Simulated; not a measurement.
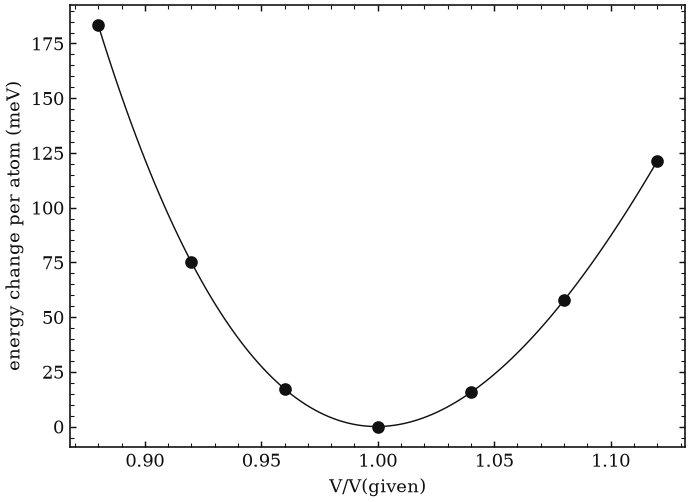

The plot gives the computed energy change per atom against V/V(given).

How it was computed, with an electronic-structure code: plane-wave DFT, scalar-relativistic PAW made under PBE with cores redone for the functional, no dispersion; the given relaxed cell is scaled uniformly, energy at zero smearing counts from the unscaled cell, pressure at the given Fermi-Dirac smearing is positive in compression. Level: LDA, spin-polarised. The state reached is without moments.

Question: For which of these solids was it computed?
A. Mn, P6/mmm (No. 191), 10.1 Å³/atom
B. Pt, Fm-3m (No. 225), 14.8 Å³/atom
C. Y, P6_3/mmc (No. 194), 30.0 Å³/atom

Answer: A, Mn: energy change per atom from 0 meV to 183 meV, V0 10.1 Å³/atom, B0 324 GPa. The others give: Y, energy change per atom from 0.00 meV to 68.80 meV, V0 29.91 Å³/atom, B0 44.7 GPa; Pt, energy change per atom from 0 meV to 267 meV, V0 14.76 Å³/atom, B0 307 GPa.

Run times: 21 timed runs behind this took 2.6 to 33 s of wall time each (median 8.6 s), on 2 to 4 threads (processor not recorded). The program was a development build.
